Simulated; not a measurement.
Single-point calculation, with input and output: HfC (part 1 of 2)

The run: single-point calculation of HfC (slab, 4 atoms in the cell). Method and program: DFT, PBEsol, all-electron LAPW, scalar-relativistic, no spin polarisation.

Figures and captions count atoms from 1; the log counts them from 0 in places.

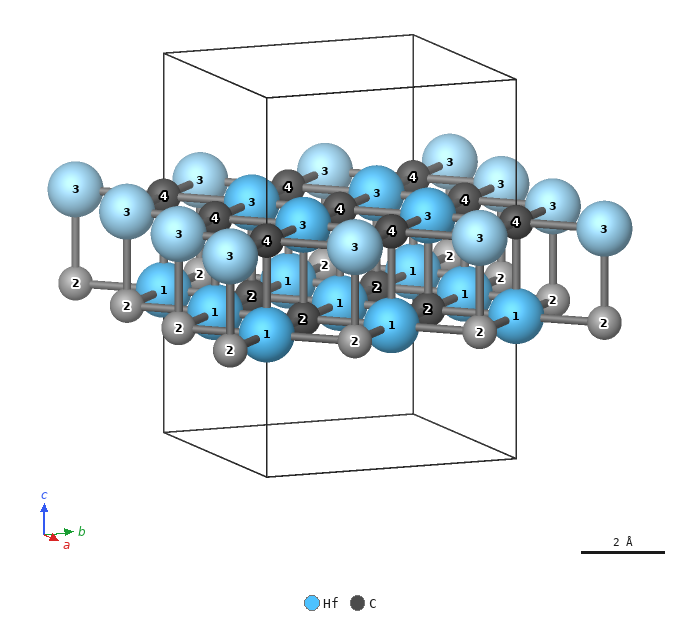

The structure (ball-and-stick view of the 2 × 2 repeat of the cell, with the vacuum cut short, seen slightly off an axis; neighbours outside the cell are drawn fainter; atoms are numbered from 1 in the order of the input).

## Key numbers

```tsv
quantity	value
outcome	converged
electrons in bands	96
free energy	−822320.2262 eV
Fermi energy	3.145 eV
electronic character	metal
largest force (length of the vector)	1.202 eV/Å
hardware	1 thread of Arm Neoverse V2, 24 GiB of memory available, shared host
wall time	2.6 min
peak memory	0.64 GiB
```

## Remarks

Spin–orbit coupling is left out, which matters for Hf.

## The input
```yaml
crystal:
  lattice:
    - [3.2578741457, 0.0, 0.0]
    - [0.0, 3.2578741457, 0.0]
    - [0.0, 0.0, 18.3037]
  atoms:
    - { symbol: Hf, position: [0.0, 0.0, 0.4370710594] }
    - { symbol: C, position: [0.5, 0.5, 0.4370710594] }
    - { symbol: Hf, position: [0.5, 0.5, 0.5629289406] }
    - { symbol: C, position: [0.0, 0.0, 0.5629289406] }
kpoints:
  mp_grid: { grid: [11, 11, 1] }
scf:
  occupations: { method: fermi_dirac, width: 0.08 }
hamiltonian:
  xc: pbesol
  pseudopotentials: { kind: all_electron, lapw: { basis_error: 0.001 } }
output:
  forces: true
  stress: true
  eigenvalues: true
  populations: true
  dos: { projected: true, de: 0.2, e_range: [-14, 8] }
efield:
  axis: 3
  amplitude: 0
  dipole_correction: true
```

Launch command:
```bash
dft run input.yaml --threads 1 --pin off --max-ram 3584MiB --backend cpu --events-out ev --progress --plain --runs-dir out
```

## The program's output
```
Hf: projections on atomic orbitals take those of the free atom 1s2 2s2 2p6 3s2 3p6 3d10 4s2 4p6 4d10 4f14 5s2 5p6 5d2 6s2, of charge +0.00 (hamiltonian.pseudopotentials.projection_atoms)
C: projections on atomic orbitals take those of the free atom 1s2 2s2 2p2, of charge +0.00 (hamiltonian.pseudopotentials.projection_atoms)
LAPW: plane waves up to 8.997 Å⁻¹, error target 1.0e-3 eV per atom; small_component_spin mean_spin; C in spheres of 0.946 Å, 6 of its electrons in bands, Dirac shells []; Hf in spheres of 1.357 Å, 42 of its electrons in bands, Dirac shells [] (how accurate: hamiltonian.pseudopotentials.lapw.basis_error, Limitations)
Engine: dft, aarch64-unknown-linux-gnu
Pseudopotentials: kind: all_electron
Pseudopotential: Hf, LAPW, valence charge 42, lapw/all_electron/scalar/gaussian/Hf, Koelling and Harmon's equation, gaussian nucleus
Pseudopotential: C, LAPW, valence charge 6, lapw/all_electron/scalar/gaussian/C, Koelling and Harmon's equation, gaussian nucleus
Functional definition: PBEsol
  exchange = pbesol_x
  correlation = pbesol_c
Crystal: 4 atoms, lattice volume = 194.271 Å³
Basis set: ecut = 308.4046791667867 eV, 2433 PW (Γ), exchange–correlation at level 2
Bands: 58, of which v1, the nominal top of the filled ones, is band 48 counted from 1 (47 counted from 0)
Symmetry: 8 space group operations
k-points: 21 of 121
Non-local potential: Hf, projectors of the file, none
Non-local potential: C, projectors of the file, none
Initial density: superposition of atomic densities (neutral atoms: chi_scale 0, normalization atom)
Initial wavefunctions: plane waves of lowest kinetic energy (no species holds an atomic orbital)
Functional: x = pbesol(κ = 0.804, μ = 0.12345679012345678), c = pbesol(β = 0.046)
iter 1 solved again at ethr=2.10e-2 eV; its pass at ethr=1.00e-1 eV (dr2=2.01e1 eV) is discarded
SCF iter   1: F=—  HF=-822326.784215 eV  |F-HF|=—  |Δ(HF+E_count)|=         —  Δρ=7.17e-2  dr2=2.01e1  ethr=2.10e-2  p=0.000 e·Å  D=2.34e-14 V/Å  ΔV_dip=-0.00 eV  dr2_dipole=3.29e-13  V_vac-E_F(+/−)=9.27/9.27 eV  ⟨swp⟩=2.0  Hψ=7513  notcnv=0
efield: sawtooth ramp at fractional position 0.9500 (placed from the atoms, in the widest stretch of the axis that holds none; the zero of the levels goes with the place), width 0.1000; the density the first Hamiltonian is built on has a dipole p = 0.000 e·Å; the dipole correction subtracts the counter field D = 9.71e-14 V/Å, which shifts the + side's vacuum level by -0.00 eV against the − side's; the planar-averaged density in the ramp window peaks in size at 2.4e-6 e/Å³
preconditioner: auto → LDOS  [insulator: Δε(μ)=0.651 eV  Ē_g=17.650 eV  σ=0.080 eV  W_gap=0.58  n_scr=50 (ndim 8)  ℏωp=19.9 eV  f_vac=0.666  D(μ)=0.13/eV (n_scr^D=2)  ε∞_Penn≈2.3  β→1.0]
SCF iter   2: F=—  HF=-822352.621579 eV  |F-HF|=—  |Δ(HF+E_count)|=    2.58e1  Δρ=1.50e-1  dr2=2.75e2  ethr=2.10e-2  p=0.000 e·Å  D=3.98e-7 V/Å  ΔV_dip=-0.00 eV  dr2_dipole=2.35e-10  V_vac-E_F(+/−)=-1.84/-1.84 eV  ⟨swp⟩=4.6  Hψ=3817  notcnv=0  defer=3  recentre
SCF iter   3: F=—  HF=-822320.825251 eV  |F-HF|=—  |Δ(HF+E_count)|=    3.18e1  Δρ=1.86e-2  dr2=2.24e0  ethr=2.10e-2  p=-0.000 e·Å  D=-1.61e-6 V/Å  ΔV_dip=0.00 eV  dr2_dipole=4.17e-11  V_vac-E_F(+/−)=5.73/5.73 eV  ⟨swp⟩=3.4  Hψ=3891  notcnv=0
SCF iter   4: F=—  HF=-822320.419812 eV  |F-HF|=—  |Δ(HF+E_count)|=         —  Δρ=5.02e-3  dr2=4.34e-1  ethr=2.33e-3  p=-0.000 e·Å  D=-3.27e-6 V/Å  ΔV_dip=0.00 eV  dr2_dipole=8.15e-10  V_vac-E_F(+/−)=6.79/6.83 eV  ⟨swp⟩=2.5  Hψ=3798  notcnv=0
the basis was enlarged: its passes take 2.9 MiB over the memory plan, 1 of 1 planned eigensolver slots
SCF iter   5: F=—  HF=-822320.357371 eV  |F-HF|=—  |Δ(HF+E_count)|=   6.24e-2  Δρ=3.10e-3  dr2=3.14e-1  ethr=4.52e-4  p=0.000 e·Å  D=2.57e-6 V/Å  ΔV_dip=-0.00 eV  dr2_dipole=3.51e-10  V_vac-E_F(+/−)=6.21/6.24 eV  ⟨swp⟩=3.0  Hψ=3919  notcnv=0
SCF iter   6: F=—  HF=-822320.334668 eV  |F-HF|=—  |Δ(HF+E_count)|=   2.27e-2  Δρ=2.27e-3  dr2=2.42e-1  ethr=3.27e-4  p=-0.000 e·Å  D=-1.36e-6 V/Å  ΔV_dip=0.00 eV  dr2_dipole=1.12e-10  V_vac-E_F(+/−)=6.02/6.05 eV  ⟨swp⟩=2.0  Hψ=3564  notcnv=0
SCF iter   7: F=—  HF=-822320.305517 eV  |F-HF|=—  |Δ(HF+E_count)|=   2.92e-2  Δρ=1.89e-3  dr2=1.80e-1  ethr=2.53e-4  p=-0.000 e·Å  D=-7.30e-7 V/Å  ΔV_dip=0.00 eV  dr2_dipole=3.36e-11  V_vac-E_F(+/−)=5.72/5.75 eV  ⟨swp⟩=3.0  Hψ=3410  notcnv=0
SCF iter   8: F=—  HF=-822320.271855 eV  |F-HF|=—  |Δ(HF+E_count)|=   3.37e-2  Δρ=1.44e-3  dr2=1.12e-1  ethr=1.87e-4  p=-0.000 e·Å  D=-2.80e-7 V/Å  ΔV_dip=0.00 eV  dr2_dipole=1.54e-11  V_vac-E_F(+/−)=5.13/5.15 eV  ⟨swp⟩=3.0  Hψ=3602  notcnv=0
SCF iter   9: F=—  HF=-822320.234059 eV  |F-HF|=—  |Δ(HF+E_count)|=   3.78e-2  Δρ=6.64e-4  dr2=2.51e-2  ethr=1.17e-4  p=-0.000 e·Å  D=-4.80e-7 V/Å  ΔV_dip=0.00 eV  dr2_dipole=1.36e-11  V_vac-E_F(+/−)=4.03/4.04 eV  ⟨swp⟩=3.0  Hψ=3904  notcnv=0
iter 10 solved again at ethr=4.98e-8 eV; its pass at ethr=2.62e-5 eV (dr2=4.78e-5 eV) is discarded
SCF iter  10: F=—  HF=-822320.226188 eV  |F-HF|=—  |Δ(HF+E_count)|=   7.87e-3  Δρ=6.21e-5  dr2=4.80e-5  ethr=4.98e-8  p=0.000 e·Å  D=9.11e-7 V/Å  ΔV_dip=-0.00 eV  dr2_dipole=3.08e-11  V_vac-E_F(+/−)=3.02/3.02 eV  ⟨swp⟩=3.0  Hψ=6649  notcnv=0
SCF iter  11: F=—  HF=-822320.226170 eV  |F-HF|=—  |Δ(HF+E_count)|=   1.77e-5  Δρ=1.18e-5  dr2=5.99e-7  ethr=4.98e-8  p=-0.000 e·Å  D=-8.46e-7 V/Å  ΔV_dip=0.00 eV  dr2_dipole=2.21e-11  V_vac-E_F(+/−)=3.04/3.04 eV  ⟨swp⟩=3.0  Hψ=3771  notcnv=0
iter 12 met the thresholds in force, and the SCF goes on: an eigenvalue changes by 27.98 meV, over its tolerance of 10.00 meV (output.eigenvalues, Limitations)
SCF iter  12: F=-822320.226172 eV  HF=-822320.226172 eV  |F-HF|=1.62e-7  |Δ(HF+E_count)|=   1.47e-6  Δρ=2.53e-6  dr2=1.53e-8  ethr=6.24e-10  p=0.000 e·Å  D=9.36e-7 V/Å  ΔV_dip=-0.00 eV  dr2_dipole=1.67e-11  V_vac-E_F(+/−)=3.04/3.04 eV  ⟨swp⟩=3.0  Hψ=3769  notcnv=0
SCF iter  13: F=-822320.226172 eV  HF=-822320.226172 eV  |F-HF|=1.22e-8  |Δ(HF+E_count)|=   1.76e-7  Δρ=3.91e-7  dr2=4.53e-10  ethr=1.60e-11  p=-0.000 e·Å  D=-1.25e-6 V/Å  ΔV_dip=0.00 eV  dr2_dipole=1.17e-11  V_vac-E_F(+/−)=3.04/3.04 eV  ⟨swp⟩=3.2  Hψ=3772  notcnv=0
SCF 1 converged in 13 iterations: F = -822320.226172 eV  dr2 = 4.53e-10
```

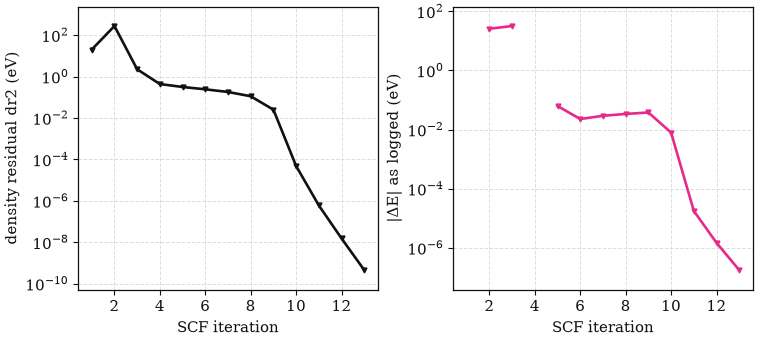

Convergence of the self-consistent field: density residual dr2 and size of the energy change against the SCF iteration. The residual comes down, with one marked jump up, by a factor of about 15, at step 2.

```
SCF converged after 13 iterations
an eigenvalue changed by more than its tolerance at an iteration that met the thresholds in force, so the SCF went on 1 time: the last check found none over its tolerance
Free energy (F): -822320.226172 eV
Harris-Foulkes:  -822320.226172 eV  (|F-HF|=1.22e-8)
Internal energy: -822320.209408 eV  (E = F + TS)
E sigma→0 (E₀):  -822320.217790 eV
Entropy (-TS):   -0.016764 eV (-4.191 meV/atom)
Fermi energy:    3.144640 eV
Dipole field:    D = -0.000001 V/Å  (p = -0.000001 e·Å, saw-weighted, corrected)
Work function:   Φ+ = 3.0420 eV   Φ− = 3.0420 eV
Levels:          The Fermi level and band energies are counted from a zero that moves with the ramp; work functions are not
--- Per-component energies (eV) ---
  E_band       = -10252.962695
  E_kinetic    = 914649.455485
  E_xc         = -16864.362721
  E_efield     = 0.000000  (sawtooth field / dipole correction)
  E_electrostatic = -1720105.302171  (all electrons and nuclei)
  E_smearing   = -0.016764  (= −TS)
  E_closure    = 0.000000  (closes the sum)
  E_atoms      = -822284.010476  (free atoms, spherical and without spin; not in F)
  Σ components = -822320.226172   (vs F -822320.226172, Δ=0.00e0)
  Basis errors (estimates in eV, not in F): energy 4.6e-4 per atom: plane waves 4.2e-4 (2.5e-4 summed), levels above the bands 4.5e-27, relativity 2.3e-8, radial functions 3.7e-5, core shells 1.4e-7; eigenvalues (radial functions only) 2.3e-6; not estimated: angular momenta, meshes, grids; target (lapw.basis_error) 1.0e-3; muffin-tin radii C 0.946 Å, Hf 1.357 Å
--- Forces (eV/Å), atoms counted from 1 ---
  atom   1  Hf    -0.00000000     0.00000000     1.20150016
  atom   2  C     -0.00000000     0.00000000     0.22029504
  atom   3  Hf     0.00000000     0.00000000    -1.20150118
  atom   4  C      0.00000000     0.00000000    -0.22028815
  max |Σ_I F_I| component: 5.87e-6 eV/Å
--- Stress (GPa, compression-positive) ---
       -3.964425       0.000000      -0.000000
        0.000000      -3.964425       0.000000
       -0.000000       0.000000      -2.700781
  P = ⅓ Tr σ = -3.5432 GPa (-35.432 kbar)
--- Band table (eV; the first three rows and the last of 21) ---
  k-point 0: bands = ["-369.7795", "-369.7791", "-369.6857", "-369.6857", "-369.6853", "-369.6853", "-260.2513", "-260.2513", "-197.8418", "-197.8414", "-197.8333", "-197.8333", "-197.8329", "-197.8329", "-197.7566", "-197.7562", "-197.7404", "-197.7401", "-58.5627", "-58.5328", "-27.6592", "-27.3418", "-27.0617", "-27.0617", "-26.9359", "-26.9359", "-8.6216", "-8.6045", "-8.5467", "-8.5467", "-8.5382", "-8.5382", "-8.5378", "-8.5073", "-8.5038", "-8.4748", "-8.4298", "-8.4298", "-8.4229", "-8.4229", "-8.3793", "-7.2890", "0.4709", "0.6387", "1.6382", "2.9591", "2.9591", "3.2343", "3.5564", "3.8149", "3.8149", "5.6670", "5.8639", "5.8639", "6.1445", "6.6875", "7.5176", "7.6206"]
```
